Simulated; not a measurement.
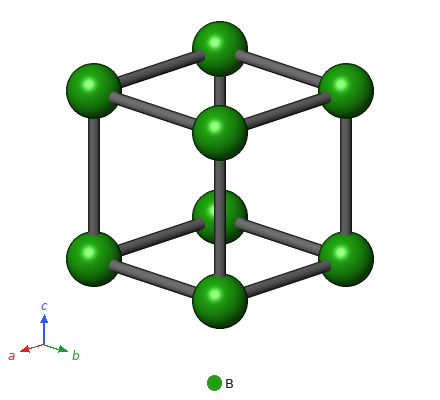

B (Pm-3m, No. 221): the input geometry of an electronic-structure calculation (not necessarily at equilibrium); the starting structure was generated, so it need not be a known form of this composition.

```cif
data_structure
_symmetry_space_group_name_H-M 'P 1'
_symmetry_Int_Tables_number 1
_cell_length_a 1.8763
_cell_length_b 1.8763
_cell_length_c 1.8763
_cell_angle_alpha 90.000
_cell_angle_beta 90.000
_cell_angle_gamma 90.000
_cell_volume 6.61
loop_
_atom_site_label
_atom_site_type_symbol
_atom_site_fract_x
_atom_site_fract_y
_atom_site_fract_z
_atom_site_occupancy
B1 B 0.00000 0.00000 0.00000 1
```

### What will a HAADF-like image along [221] show? The image is simulated as a sum over atoms of Z^1.7, blurred by a 0.50 Å probe (no channelling). The probe carries 15 % of its weight in a tail 2.5 times as wide. Shot noise and the speckle of an amorphous layer were added.

The columns repeat on a centred rectangular net of 0.88 × 2.65 Å (plane group c2mm). All columns are alike (B). The shortest distance between visible columns is 0.88 Å in projection. Along the beam the structure repeats every 5.63 Å (by the cell; the image doesn't show it).

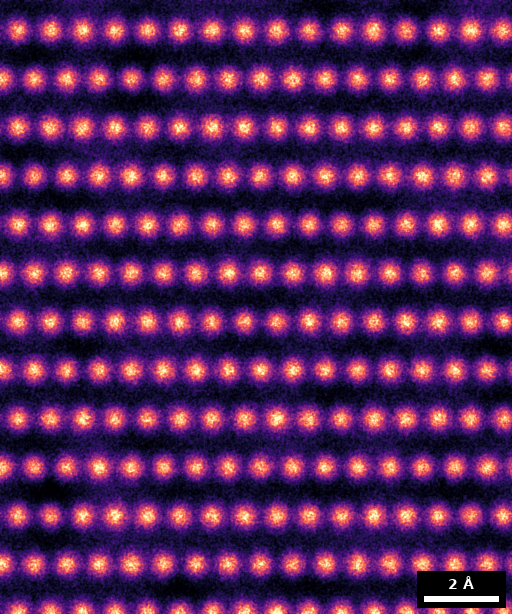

The simulated image.

Time and hardware: the calculation behind this needed 0.91 s on 2 threads of Arm Neoverse V2. Launch command: `dft run input.yaml --threads 2 --pin off --max-ram 5120MiB --backend cpu --events-out ev --progress --plain --runs-dir out`. The host was shared, and the program was a development build.
